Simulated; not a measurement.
**SnO: one change and its effect**

System: SnO (F-43m, 2 atoms in the cell).
Method of run A: DFT, PBE, plane waves, PAW, no spin polarisation.

The structure was built on a prototype by a generator. The geometry comes from this level: r2SCAN. Text and figures count atoms from 1; the logs count them from 0 in places.

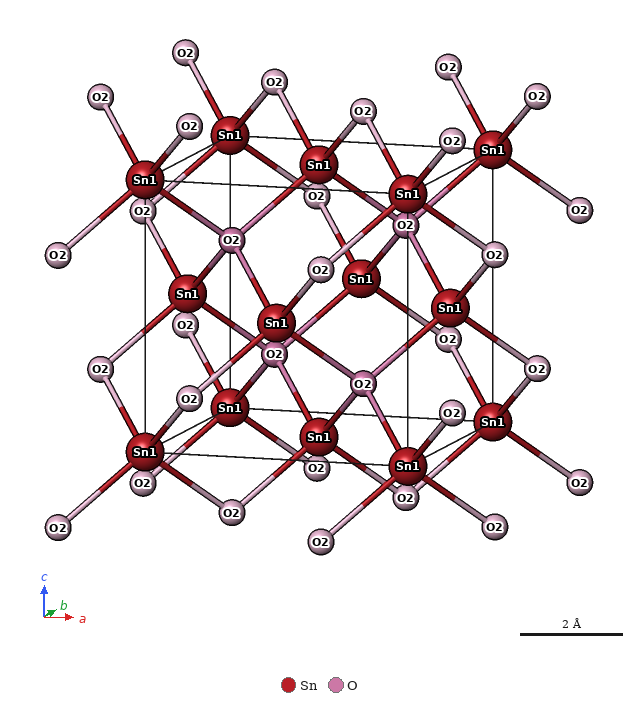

The input geometry (ball-and-stick view of the cell 4 times as large as that of the calculation, set on its symmetry axes, seen slightly off an axis; neighbours outside the cell are drawn fainter; atoms are numbered from 1 in the order of the input). Near neighbours in the crystal (not all of them lie inside the picture): Sn has 4 O at 2.35 Å; O has 4 Sn at 2.35 Å.

## Input file, run A
```yaml
crystal:
  lattice:
    - [0.0, 2.7082147171, 2.7082147171]
    - [2.7082147171, 0.0, 2.7082147171]
    - [2.7082147171, 2.7082147171, 0.0]
  atoms:
    - { symbol: Sn, position: [0.0, 0.0, 0.0] }
    - { symbol: O, position: [0.25, 0.25, 0.25] }
kpoints:
  mp_grid: { grid: [8, 8, 8] }
  band_path:
    path:
      - [0.0, 0.0, 0.0]
      - [-0.5, -0.5, 0.0]
      - [-0.375, -0.375, 0.25]
      - [-0.375, 0.0, 0.375]
      - [0.0, 0.0, 0.5]
      - [-0.5, -0.25, 0.25]
      - [-0.5, -0.4, 0.1]
    npoints: 1
hamiltonian:
  xc: pbe
scf:
  occupations: { method: fermi_dirac, width: 0.02 }
  n_extra_bands: 4
output:
  forces: true
  stress: true
  eigenvalues: true
```

Launched with:
```bash
dft run input.yaml --threads 2 --pin off --max-ram 2764MiB --backend cpu --events-out ev --progress --plain --runs-dir out
```

Hardware: 2 threads of Arm Neoverse V1, 24 GiB of memory available, shared host.

## Output, shortened to warnings, some set-up lines, iterations and results (run A)
```
Basis set: ecut = 420 eV, 749 PW (Γ), exchange–correlation on 54×54×54 points (8 copies of the dense FFT grid, shifted against one another)
Symmetry: 24 space group operations
k-points: 29 of 512 (time reversal used)
Initial density: superposition of atomic densities (neutral atoms: chi_scale 0, normalization atom), corrected by the library's trained network
[...]
SCF iter   1: F=—  HF=-6590.775852 eV  |F-HF|=—  |Δ(HF+E_count)|=         —  Δρ=6.55e-3  dr2=1.93e-2  ethr=1.77e-3  ⟨swp⟩=5.9  Hψ=2252  notcnv=0
SCF iter   2: F=—  HF=-6590.779565 eV  |F-HF|=—  |Δ(HF+E_count)|=   3.71e-3  Δρ=1.03e-2  dr2=4.05e-2  ethr=9.63e-5  ⟨swp⟩=2.3  Hψ=914  notcnv=0
SCF iter   3: F=—  HF=-6590.771938 eV  |F-HF|=—  |Δ(HF+E_count)|=   7.63e-3  Δρ=7.18e-4  dr2=9.25e-5  ethr=9.63e-5  ⟨swp⟩=2.0  Hψ=625  notcnv=0
SCF iter   4: F=—  HF=-6590.772139 eV  |F-HF|=—  |Δ(HF+E_count)|=   2.01e-4  Δρ=2.43e-4  dr2=2.24e-5  ethr=4.62e-7  ⟨swp⟩=3.0  Hψ=812  notcnv=0
SCF iter   5: F=—  HF=-6590.772138 eV  |F-HF|=—  |Δ(HF+E_count)|=   1.54e-6  Δρ=3.47e-5  dr2=3.95e-7  ethr=1.12e-7  ⟨swp⟩=2.2  Hψ=709  notcnv=0
SCF iter   6: F=-6590.772138 eV  HF=-6590.772138 eV  |F-HF|=2.16e-9  |Δ(HF+E_count)|=   5.34e-7  Δρ=8.04e-6  dr2=2.85e-8  ethr=5.00e-10  ⟨swp⟩=6.0  Hψ=1825  notcnv=0
SCF 1 converged in 6 iterations: F = -6590.772138 eV  dr2 = 2.85e-8
NSCF: frozen V_eff on 7 k-points
SCF converged after 6 iterations
Free energy (F): -6590.772138 eV
Harris-Foulkes:  -6590.772138 eV  (|F-HF|=2.16e-9)
Internal energy: -6590.771456 eV  (E = F + TS)
E sigma→0 (E₀):  -6590.771797 eV
Entropy (-TS):   -0.000683 eV (-0.341 meV/atom)
Fermi energy:    8.658291 eV
--- Per-component energies (eV) ---
  E_band       = -118.069024
  E_kinetic    = 359.142198
  E_local      = -1332.478885  (includes V_loc(G=0)·N_el)
  E_nonlocal   = 15.207036
  E_hartree    = 707.884212
  E_xc         = -456.858365
  E_vxc        = -190.397058  (∫ρ·V_xc dr)
  E_paw        = -4290.671675  (= ΣΔE_a)
  E_vpaw       = -385.311817  (= ΣTr[D̂ρ^β])
  E_aug_tail   = 0.002331  (compensation charges beyond the density's cutoff)
  E_ewald      = -1592.998308
  E_smearing   = -0.000683  (= −TS)
  E_closure    = -0.000000  (closes the sum)
  Σ components = -6590.772138   (vs F -6590.772138, Δ=0.00e0)
--- Forces (eV/Å), atoms counted from 1 ---
  atom   1  Sn    -0.00000000     0.00000000    -0.00000000
  atom   2  O      0.00000000    -0.00000000     0.00000000
  max |Σ_I F_I| component: 1.20e-16 eV/Å
--- Stress (GPa, compression-positive) ---
        2.394958       0.000000      -0.000000
        0.000000       2.394958       0.000000
       -0.000000       0.000000       2.394958
  P = ⅓ Tr σ = 2.3950 GPa (23.950 kbar)
```

The input of run B differs as follows (lines with − go, lines with + come):
```diff
-  xc: pbe
+  xc: r2scan
```

Predict how the results change.

The total energies belong to different methods, so their difference says nothing on which is more stable or more accurate. The pressure goes from 2.39 to −0.01 GPa. The functional changes from PBE to r2SCAN. The SCF takes 7 iterations against 6. The default cutoff goes from 420 to 500 eV with the change. The plane waves at Γ go from 749 to 965.

## Output, shortened to warnings, some set-up lines, iterations and results (run B)
```
Basis set: ecut = 500 eV, 965 PW (Γ), exchange–correlation on 120×120×120 points (64 copies of the dense FFT grid, shifted against one another)
Symmetry: 24 space group operations
k-points: 29 of 512 (time reversal used)
Initial density: superposition of atomic densities (neutral atoms: chi_scale 0, normalization atom), corrected by the library's trained network
[...]
SCF iter   1: F=—  HF=-6606.041243 eV  |F-HF|=—  |Δ(HF+E_count)|=         —  Δρ=5.68e-3  dr2=7.93e-3  dr2_τ=2.93e-2  ethr=1.77e-3  ⟨swp⟩=5.9  Hψ=2315  notcnv=0
SCF iter   2: F=—  HF=-6606.066974 eV  |F-HF|=—  |Δ(HF+E_count)|=   2.57e-2  Δρ=3.02e-3  dr2=1.32e-3  dr2_τ=2.36e-4  ethr=3.97e-5  ⟨swp⟩=2.9  Hψ=1118  notcnv=0
SCF iter   3: F=—  HF=-6606.067229 eV  |F-HF|=—  |Δ(HF+E_count)|=   2.55e-4  Δρ=1.54e-3  dr2=1.04e-3  dr2_τ=1.00e-4  ethr=6.62e-6  ⟨swp⟩=2.0  Hψ=667  notcnv=0
SCF iter   4: F=—  HF=-6606.067167 eV  |F-HF|=—  |Δ(HF+E_count)|=   6.21e-5  Δρ=9.60e-4  dr2=3.99e-4  dr2_τ=3.11e-5  ethr=5.21e-6  ⟨swp⟩=2.0  Hψ=644  notcnv=0
SCF iter   5: F=—  HF=-6606.067098 eV  |F-HF|=—  |Δ(HF+E_count)|=   6.86e-5  Δρ=3.12e-4  dr2=4.55e-5  dr2_τ=7.97e-7  ethr=1.99e-6  ⟨swp⟩=1.0  Hψ=406  notcnv=0
SCF iter   6: F=—  HF=-6606.067087 eV  |F-HF|=—  |Δ(HF+E_count)|=   1.15e-5  Δρ=1.98e-5  dr2=1.01e-7  dr2_τ=3.52e-8  ethr=5.00e-10  ⟨swp⟩=5.5  Hψ=2145  notcnv=0
SCF iter   7: F=-6606.067087 eV  HF=-6606.067087 eV  |F-HF|=4.53e-8  |Δ(HF+E_count)|=   2.22e-7  Δρ=1.46e-5  dr2=8.60e-8  dr2_τ=4.36e-9  ethr=5.00e-10  ⟨swp⟩=5.8  Hψ=1706  …
SCF 1 converged in 7 iterations: F = -6606.067087 eV  dr2 = 8.60e-8
NSCF: frozen V_eff on 7 k-points
SCF converged after 7 iterations
Free energy (F): -6606.067087 eV
Harris-Foulkes:  -6606.067087 eV  (|F-HF|=4.53e-8)
Internal energy: -6606.066682 eV  (E = F + TS)
E sigma→0 (E₀):  -6606.066884 eV
Entropy (-TS):   -0.000405 eV (-0.203 meV/atom)
Fermi energy:    8.621142 eV
--- Per-component energies (eV) ---
  E_band       = -131.798795
  E_kinetic    = 359.759120
  E_local      = -1333.732692  (includes V_loc(G=0)·N_el)
  E_nonlocal   = 14.058035
  E_hartree    = 709.605403
  E_xc         = -448.600079
  E_vxc        = -210.638630  (∫ρ·V_xc dr)
  E_paw        = -4314.862557  (= ΣΔE_a)
  E_vpaw       = -394.021129  (= ΣTr[D̂ρ^β])
  E_aug_tail   = 0.001016  (compensation charges beyond the density's cutoff)
  E_vtau       = 13.567041  (kinetic-family band-sum trace: ∫τ·v_τ [+ j·A + Jᵃ·Aᵃ] dr)
  E_ewald      = -1592.998308
  E_core_change = 0.703379  (= ΣΔE_core)
  E_smearing   = -0.000405  (= −TS)
  E_closure    = -0.000000  (closes the sum)
  Σ components = -6606.067087   (vs F -6606.067087, Δ=0.00e0)
--- Forces (eV/Å), atoms counted from 1 ---
  atom   1  Sn    -0.00000000     0.00000000    -0.00000000
  atom   2  O      0.00000000     0.00000000    -0.00000000
  max |Σ_I F_I| component: 1.48e-16 eV/Å
--- Stress (GPa, compression-positive) ---
       -0.006422       0.000000       0.000000
        0.000000      -0.006422       0.000000
       -0.000000       0.000000      -0.006422
  P = ⅓ Tr σ = -0.0064 GPa (-0.064 kbar)
```

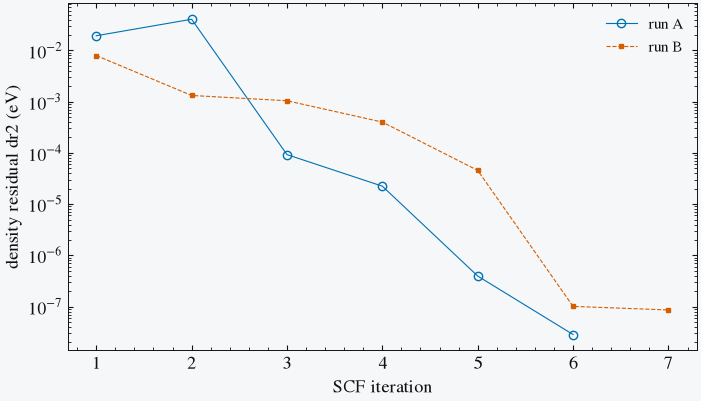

Convergence of the two runs: density residual dr2 against the SCF iteration. Run A takes 6 iterations in all, and run B takes 7.

## The two runs side by side

| quantity | run A | run B |
| --- | --- | --- |
| outcome | converged | converged |
| free energy per atom (eV) | −3295.3861 | −3303.0335 |
| gap on the mesh (eV) | 0.00 | 0.00 |
| pressure (GPa) | 2.39 | −0.01 |
| largest force (eV/Å) | 0.000 | 0.000 |
| SCF iterations | 6 | 7 |
| irreducible k-points | 29 | 29 |
| plane waves at Γ | 749 | 965 |
| wall time (shared host) | 1.3 s | 3.1 s |
